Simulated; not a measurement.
Consider ThSi2.

The calculation's input:

```
crystal:
  lattice:
    - [4.1262370942, 0.0, 0.0]
    - [-2.0631185471, 3.5734261456, 0.0]
    - [0.0, 0.0, 4.1532128944]
  atoms:
    - { symbol: Th, position: [0.0, 0.0, 0.0] }
    - { symbol: Si, position: [0.3333333333, 0.6666666667, 0.5] }
    - { symbol: Si, position: [0.6694651014, 0.3389302029, 0.5] }
basis:
  ecutwfc: 420
  ecutrho_ratio: 4
kpoints:
  mp_grid: { grid: [10, 10, 8] }
hamiltonian:
  xc: pbe
scf:
  occupations: { method: gaussian, width: 0.05 }
output:
  forces: true
  stress: true
  eigenvalues: true
  populations: true
  hubbard: { sites: [{ species: Th, l: f }] }
  write_density: true
  write_potential: true
  elf: true
  volumetric_format: npy
magnetization:
  noncollinear: true
  spin_orbit: true
```

Command:

```sh
dft run input.yaml --threads 4 --pin off --max-ram 8192MiB --backend cpu --events-out ev --progress --plain --runs-dir out
```

Below, planes, directions and counts refer to the conventional cell (a = 4.15 Å, b = 4.13 Å, c = 7.15 Å, α = 90.00°, β = 90.00°, γ = 90.00°).

Space group Amm2; started from the AlB2 prototype; changed on purpose from its base cell (atom 3 (Si) moved 0.02 A along y).

Method: DFT PBE, spin-orbit coupling, plane waves, PAW.

Q: What will maps of the valence pseudo-density and electron localisation function show?

A: Th–Si (3.16 Å): the density is about 0.21 e/Å³ at the midpoint; the ELF peaks at about 0.70 in the valence shell of Si, 0.9 Å from its nucleus, and drops to about 0.20 between the two atoms.

Q: Does the calculation give a band gap?

A: It has no gap at the Fermi level in this calculation.

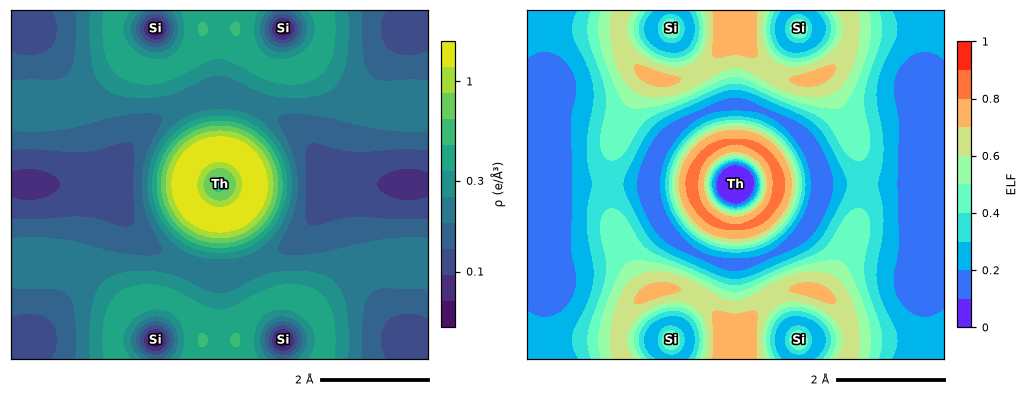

Computed valence pseudo-density and electron localisation function on the (110) plane of the conventional cell, in this order. 

The density is the valence pseudo-density of a PAW calculation; it isn't the true density close to the nuclei.

Run time: the PBE single point with spin-orbit coupling behind this (3 atoms in its input) took 30 s of wall time on 4 threads of Arm Neoverse V2, with a peak memory of 0.92 GiB. The host was shared, so the time is rough. The program was a development build.
